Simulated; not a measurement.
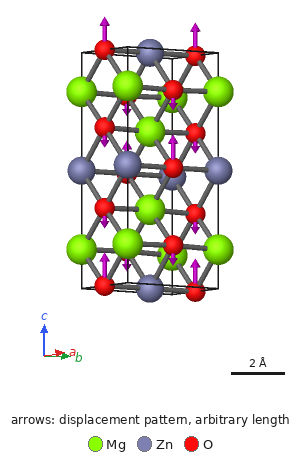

One vibrational mode of crystalline Mg$_{2}$ZnO$_{3}$ (a generated structure) at the zone centre. The purple arrows give the relative displacements of the atoms. Style: ball-and-stick. Shown: the conventional cell (2 times the calculation's cell), from a free direction. Lengths and directions refer to the drawn axes.

Computed with DFT PBE, scalar-relativistic, plane waves, PAW. Set-up: plane-wave cutoff 420 eV; k-point mesh 10 × 10 × 10; occupations fixed; no spin polarisation.

Frequencies are those without the non-analytic (LO–TO) term.

Question: Describe the mode and give its frequency.

Answer: This is the B₁u mode at 14.0 THz, optical level 14 of 15, counted from below, infrared-active by symmetry. The Mg atoms stay at rest; the Zn atoms hardly move; the O (2b) sublattice moves against the O (4j) sublattice, along c. Its infrared intensity is 0.039 (D/Å)²/amu.

The PBE phonon run behind this took 33 min of wall time on one thread of Intel Xeon 6975P-C (Granite Rapids), with a peak memory of 2.3 GiB. The host was shared, and the program was a development build.
